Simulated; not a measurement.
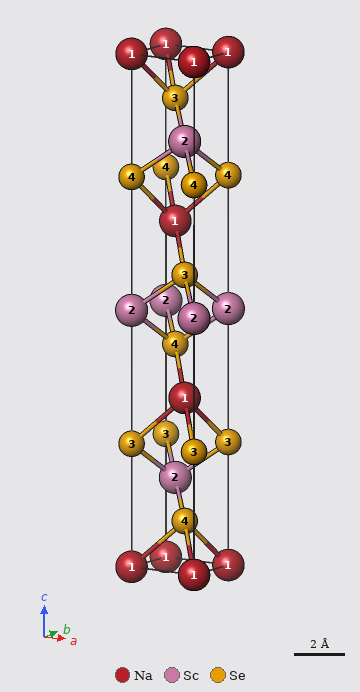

Reference structure: crystalline NaScSe₂ (a generated structure, set up in R-3m) at its r2SCAN-relaxed geometry. The picture is a ball-and-stick view of the conventional cell (3 times the calculation's cell), seen slightly off an axis. Lengths and directions refer to the drawn axes.

These are results of an electronic-structure code, DFT, r2SCAN, plane waves, PAW, not measurements. Settings: plane-wave cutoff 500 eV; k-point mesh 8 × 8 × 8; occupations fixed; no spin polarisation.

The variant: The cell is strained by −2.5 % along c and none across it (volume −2.5 %). The atoms were relaxed with r2SCAN under that strain, and this is a single point on that geometry.

What does the calculation give for the changed structure?

Answer. It costs 3.4 meV per atom. The pressure goes from 0.0 to 1.1 GPa. The principal stresses (compression positive) are 1.9 GPa along c and 0.7 GPa across it. The forces stay under 0.01 eV/Å. Some distances before and after: Na–Se 2.976 → 2.932 Å, Sc–Se 2.724 → 2.715 Å. The space group stays R-3m (No. 166).

The changed structure in the same view:

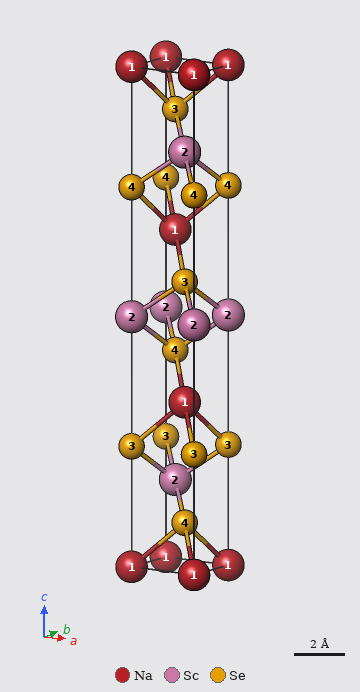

Timing: of two timed runs behind this (r2SCAN single point; inputs of 4 atoms), the shorter needed 27 s of wall time and the longer 31 s, on 2 threads of Arm Neoverse N1. Launch command: `dft run input.yaml --threads 2 --pin off --max-ram 2211MiB --backend cpu --events-out ev --progress --plain --runs-dir out`. The hosts were shared, and the program was a development build.
